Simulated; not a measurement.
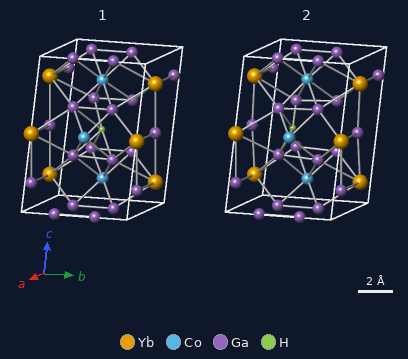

Two geometries of a defect cell of composition Yb3Ga15Co3H, drawn at one scale. One is the start of a relaxation, the other its converged end. A ball-and-stick model of the cell of the calculation (origin shifted), seen slightly off an axis.

The calculation used an electronic-structure code, DFT r2SCAN, scalar-relativistic, plane waves, PAW. Settings: plane-wave cutoff 500 eV; k-point mesh 4 × 3 × 4; occupations gaussian; smearing width 0.05 eV; no spin polarisation; atoms relaxed in a fixed cell; force threshold 0.03 eV/Å; at most 40 steps.

> Which one is relaxed?

Structure 2 is the relaxed one. Atoms near the defect were shaken at random by about 0.05 Å in each direction, so part of the fall in energy undoes that. After 6 geometry steps the energy has fallen by 0.755 eV per cell of the calculation. The largest force component goes from 0.86 to 0.018 eV/Å. The largest move is that of the H atom, 0.86 Å along −b. Largest moves by element: H 0.86 Å, Ga 0.20 Å, Co 0.07 Å, Yb 0.05 Å. The cell doesn't change. Near-neighbour distances that change, for instance: Ga–H 2.394 → 3.063 Å, Ga–H 2.505 → 1.985 Å, Ga–H 2.474 → 1.981 Å, Ga–H 2.396 → 1.984 Å. Among the angles between lasting bonds that change: Yb–Ga–Yb 180.0° → 174.0°, Yb–Ga–Yb 180.0° → 174.6°, Co–Ga–Co 122.3° → 117.2°.

Limits of the set-up: the periodic images lie only 5.9 Å apart, so the values are limited by the cell's size; an element that often carries a moment was run without spin polarisation; 4f states are treated without a Hubbard U.

The r2SCAN relaxation behind this (22 atoms in its input) took 4.9 min on 8 threads of Intel Xeon 6975P-C (Granite Rapids), with a peak memory of 5.2 GiB. Launch command: `dft run input.yaml --threads 8 --pin off --max-ram 14336MiB --backend cpu --events-out ev --progress --plain --runs-dir out`. The host was shared with other jobs. The program was a development build.
